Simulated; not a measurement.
The input:

```
crystal:
  lattice:
    - [3.321267, 0.0, 0.0]
    - [0.0, 8.155026, 0.0]
    - [0.0, 0.0, 5.753913]
  atoms:
    - { symbol: Mo, position: [0.5, 0.0, 0.500901] }
    - { symbol: W, position: [0.0, 0.0, 0.999011] }
    - { symbol: Se, position: [0.0, 0.205185, 0.666599] }
    - { symbol: Se, position: [0.5, 0.205037, 0.166778] }
    - { symbol: Se, position: [0.0, 0.794815, 0.666599] }
    - { symbol: Se, position: [0.5, 0.794963, 0.166778] }
basis:
  ecutwfc: 500
kpoints:
  mp_grid: { grid: [8, 4, 6] }
  band_path:
    path:
      - [[0.0, 0.0, 0.0], [0.5, 0.0, 0.0], [0.5, 0.5, 0.0], [0.0, 0.5, 0.0], [0.0, 0.0, 0.0], [0.0, 0.0, 0.5], [0.5, 0.0, 0.5], [0.5, 0.5, 0.5], [0.0, 0.5, 0.5], [0.0, 0.0, 0.5]]
      - [[0.5, 0.0, 0.0], [0.5, 0.0, 0.5]]
      - [[0.0, 0.5, 0.0], [0.0, 0.5, 0.5]]
      - [[0.5, 0.5, 0.0], [0.5, 0.5, 0.5]]
    npoints: 14
hamiltonian:
  xc: r2scan
scf:
  occupations: { method: gaussian, width: 0.02 }
  n_extra_bands: 15
output:
  forces: true
  stress: true
  eigenvalues: true
  populations: true
  dos: { projected: true, de: 0.02, nscf_kmesh: { grid: [12, 6, 9] } }
  bader: true
  write_density: true
  write_potential: true
  elf: true
  volumetric_format: npy
```

Command:
```bash
dft run input.yaml --threads 4 --pin off --max-ram 8192MiB --backend cpu --events-out ev --progress --plain --runs-dir out
```

What does the calculation give for the electronic structure? The path is Γ–X–S–Y–Γ–Z–U–R–T–Z|X–U|Y–T|S–R.

The bands leave a gap. The gap along this path is 1.54 eV, from the valence-band top between S and Y to the conduction-band bottom between Γ and X; the smallest direct gap, between Γ and X, is only slightly larger at 1.56 eV. The top valence band spans 0.9 eV and the lowest conduction band 0.6 eV. The direct gaps are 2.86 eV at T, 2.35 eV at X and 2.83 eV at U.

The structure is an invented one, so it need not be a known or stable phase. The atoms aren't at rest in this cell (largest force 0.3 eV/Å), so the relaxed material can differ. Spin-orbit coupling is left out, which matters for W.

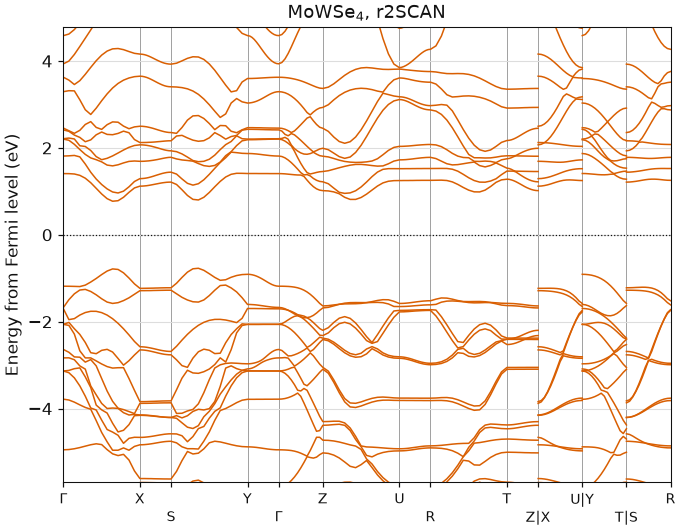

Band structure. Energies are counted from the Fermi level.

Run time: the r2SCAN single point behind this (6 atoms in its input) took 62 s (wall time) on 4 threads of Intel Xeon 6975P-C (Granite Rapids), with a peak memory of 1.7 GiB. The host was shared with other jobs. The program was a development build.
